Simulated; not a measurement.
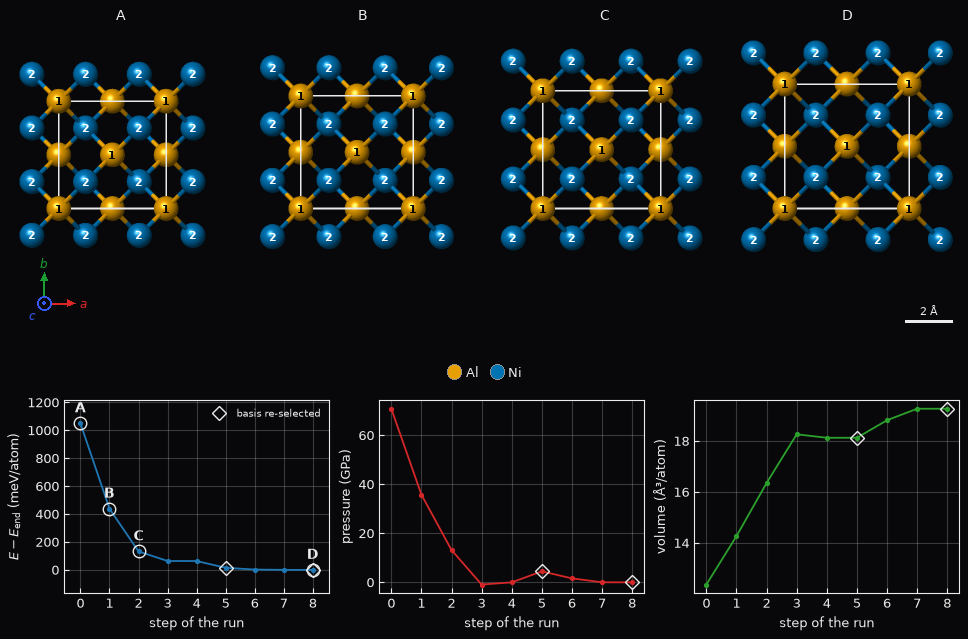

Frames of a relaxation of crystalline AlNi (built on the zinc blende_216 type) (coarse preliminary run), marked on the history of the run. A ball-and-stick model of the conventional cell (4 times the calculation's cell), seen along the c axis. Lengths and directions refer to the drawn axes.

Case: zinc blende type (F-43m, No. 216).

The calculation used DFT PBE, scalar-relativistic, plane waves, PAW.

Input
```yaml
crystal:
  lattice:
    - [0.0, 2.3127756267, 2.3127756267]
    - [2.3127756267, 0.0, 2.3127756267]
    - [2.3127756267, 2.3127756267, 0.0]
  atoms:
    - { symbol: Al, position: [0.0, 0.0, 0.0] }
    - { symbol: Ni, position: [0.75, 0.75, 0.75] }
basis:
  ecutwfc: 420
kpoints:
  mp_grid: { grid: [6, 6, 6] }
hamiltonian:
  xc: pbe
scf:
  occupations: { method: gaussian, width: 0.1 }
  lower_state_search: "off"
output:
  forces: true
  stress: true
  eigenvalues: true
relax:
  adjacent_minimum: "off"
  f_tol: 0.04
  max_steps: 70
  cell: { stress_tol: 0.4 }
```

Command:
```bash
dft run input.yaml --threads 1 --pin off --max-ram 2560MiB --backend cpu --events-out ev --progress --plain --runs-dir out
```

> What happens along the run?

The atoms keep their places relative to the cell (all moves are under 0.005 Å). Cell: a = b = c 4.626 → 5.362 Å (+15.9 %). Volume +55.7 %. Near-neighbour distances that change, for instance: Al1–Ni2 2.003 → 2.322 Å. The space group stays F-43m (No. 216). After 6 accepted moves (8 points after the start) the energy has fallen by 1050 meV per atom. All forces vanish by symmetry, so only the cell relaxes. The pressure goes from 70.84 to −0.01 GPa. At 2 points the geometry stayed and the basis and grid were re-selected for the new cell (energy shift of 48.3 meV per atom at most each time). Energy changes below include the shifts from bases selected anew. From step 0 to 1: volume +15.3 %, energy −612 meV per atom. From step 1 to 2: volume +14.6 %, energy −306 meV per atom. From step 2 to 8: volume +17.8 %, energy −132 meV per atom.

```tsv
step	E − E(0), meV/atom	pressure, GPa	volume, Å³/atom	note
0	0.00	70.84	12.371	
1	-611.66	35.80	14.270	
2	-917.58	13.19	16.354	
3	-986.26	-0.91	18.263	
4	-986.69	-0.02	18.127	
5	-1035.03	4.48	18.127	same geometry, new basis
6	-1047.71	1.62	18.815	
7	-1049.77	0.02	19.266	
8	-1050.04	-0.01	19.266	same geometry, new basis
```

Time and hardware: the PBE cell relaxation behind this (2 atoms in its input) needed 22 s of wall time on one thread (processor not recorded). The program was a development build.
